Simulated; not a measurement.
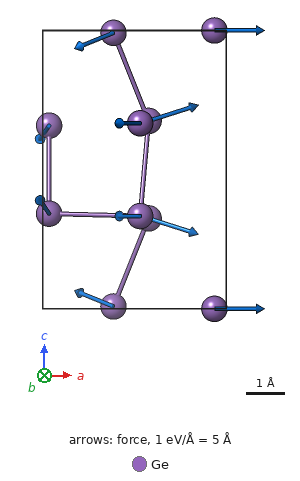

Starting geometry of crystalline Ge (a generated structure, set up in P3_112) (coarse preliminary run) with the computed forces as blue arrows. The picture is a ball-and-stick view of the cell of the calculation, seen along the b axis.

These are results of DFT PBE, scalar-relativistic, plane waves, PAW, not measurements.

The input:
```yaml
crystal:
  lattice:
    - [5.6360894539, 0.0, 0.0]
    - [-2.8180447269, 4.8809966451, 0.0]
    - [0.0, 0.0, 7.4040374223]
  atoms:
    - { symbol: Ge, position: [0.0356477713, 0.4219911658, 0.3418538954] }
    - { symbol: Ge, position: [0.5780088342, 0.6136566056, 0.6751872288] }
    - { symbol: Ge, position: [0.3863433944, 0.9643522287, 0.0085205621] }
    - { symbol: Ge, position: [0.5780088342, 0.9643522287, 0.3248127712] }
    - { symbol: Ge, position: [0.3863433944, 0.4219911658, 0.9914794379] }
    - { symbol: Ge, position: [0.0356477713, 0.6136566056, 0.6581461046] }
    - { symbol: Ge, position: [0.5318231405, 0.4681768595, 0.3333333333] }
    - { symbol: Ge, position: [0.5318231405, 0.063646281, 0.6666666667] }
    - { symbol: Ge, position: [0.936353719, 0.4681768595, 0.0] }
basis:
  ecutwfc: 420
kpoints:
  mp_grid: { grid: [6, 6, 4] }
hamiltonian:
  xc: pbe
scf:
  occupations: { method: gaussian, width: 0.1 }
  lower_state_search: "off"
output:
  forces: true
  stress: true
  eigenvalues: true
relax:
  adjacent_minimum: "off"
  f_tol: 0.04
  max_steps: 70
  cell: { stress_tol: 0.4 }
```

Command:
```bash
dft run input.yaml --threads 1 --pin off --max-ram 2560MiB --backend cpu --events-out ev --progress --plain --runs-dir out
```

Is this structure relaxed? If not, where do the atoms go?

Answer. It isn't relaxed: the largest force vector, on Ge atoms, is 0.30 eV/Å. The atoms end up moving mostly along the starting forces (cosine between the two patterns 0.92). The largest moves relative to the cell, 0.26 Å, are those of Ge7, Ge8 and Ge9. Ge9 goes along [2 1 0]. The volume changes by +5.7 %, with a = b 5.636 → 5.873 Å (+4.2 %), c 7.404 → 7.207 Å (−2.7 %). Among the contacts that change: Ge1–Ge4 2.582 → 2.487 Å, Ge1–Ge7 2.677 → 2.602 Å, Ge1–Ge9 2.633 → 2.608 Å, Ge1–Ge6 2.579 → 2.562 Å. Among the angles between lasting bonds that change: Ge1–Ge9–Ge6 158.8° → 171.6°, Ge3–Ge9–Ge5 69.7° → 81.7°, Ge6–Ge1–Ge9 141.9° → 133.3°. The space group stays P3_112 (No. 151). Over 4 accepted moves (6 points after the start) the energy falls by 0.275 eV per cell of the calculation. Largest force component: 0.28 eV/Å at the start, 0.018 eV/Å at the end. The pressure goes from 0.69 to 0.02 GPa. The line search rejected the trial step at point 2 of the run, counted from 0. At 1 point the geometry stayed and the basis and grid were re-selected for the new cell (energy shift of 2.7 meV per cell of the calculation at most each time).

Cost: the PBE cell relaxation behind this (9 atoms in its input) needed 1.9 min (wall time) on one thread of Intel Xeon 6975P-C (Granite Rapids), with a peak memory of 0.69 GiB. The host was shared with other jobs. The program was a development build.
